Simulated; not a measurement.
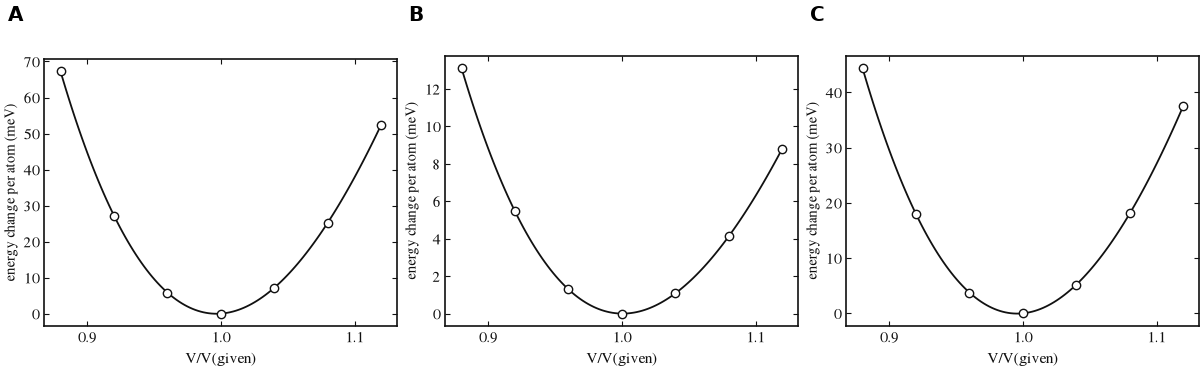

Each panel shows the energy change per atom against V/V(given) for one of these solids: Lu, P6_3/mmc (No. 194), 30.2 Å³/atom; Rb, P6_3/mmc (No. 194), 99.5 Å³/atom; Sc, Pm-3m (No. 221), 27.2 Å³/atom.

How it was computed, with an electronic-structure code: plane-wave DFT, scalar-relativistic PAW made under PBE with cores redone for the functional, no dispersion; the given relaxed cell is scaled uniformly, energy at zero smearing counts from the unscaled cell, pressure at the given Fermi-Dirac smearing is positive in compression. Level: revPBE, no spin polarisation.

Q: Match the panels to the solids.

A: A is Lu (energy change per atom from 0.00 meV to 67.26 meV, V0 30.08 Å³/atom, B0 43.6 GPa); B is Rb (energy change per atom from 0.00 meV to 13.11 meV, V0 99.54 Å³/atom, B0 2.38 GPa); C is Sc (energy change per atom from 0.00 meV to 44.40 meV, V0 27.11 Å³/atom, B0 33.3 GPa).

Timing: 21 timed runs behind this (revPBE equation of state) took 0.71 to 6.7 s of wall time each (median 4.1 s), on 2 to 4 threads (processor not recorded). The program was a development build.
